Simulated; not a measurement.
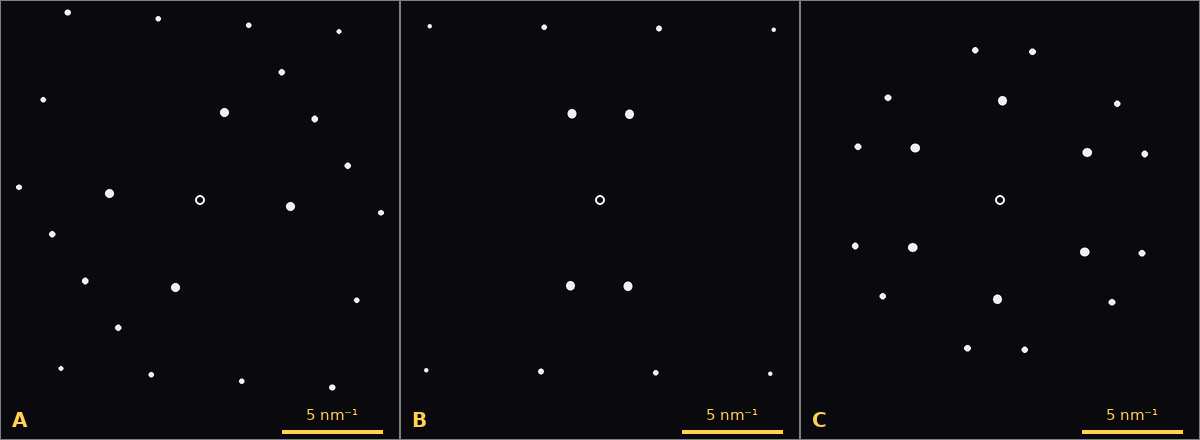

Computed electron diffraction patterns, 300 kV, single scattering only, B = 0.5 Å².

All three come from Si, space group Pm-3n (No. 223), a = 4.93 Å. Structure: the end point of a relaxation with DFT, revPBE, plane waves (420 eV) with PAW, scalar-relativistic; the starting structure was generated, so it need not be a known form of this composition.

| atom | site | symmetry | x | y | z |
| --- | --- | --- | --- | --- | --- |
| Si | 2a | m-3. | 0.0000 | 0.0000 | 0.0000 |
| Si | 6c | -4m.2 | 0.2500 | 0.0000 | 0.5000 |

Assign the zone axes [111], [211], [221] to A, B and C.

A is [211]: rectangular net of 0 1 -1 (itself too weak to see) at d = 3.49 Å and -1 1 1 (itself extinct) at d = 2.85 Å, at 90.0°. B is [221]: centred rectangular net of 1 -1 0 (itself too weak to see) at d = 3.49 Å and 1 0 -2 at d = 2.21 Å, at 71.6°. C is [111]: hexagonal net of -1 0 1 (itself too weak to see) at d = 3.49 Å and 0 -1 1 (itself too weak to see) at d = 3.49 Å, at 60.0°.

The revPBE relaxation behind this (8 atoms in its input) took 1.3 s of wall time on 4 threads of Arm Neoverse V2, with a peak memory of 0.4 GiB. The host was shared with other jobs. The program was a development build.
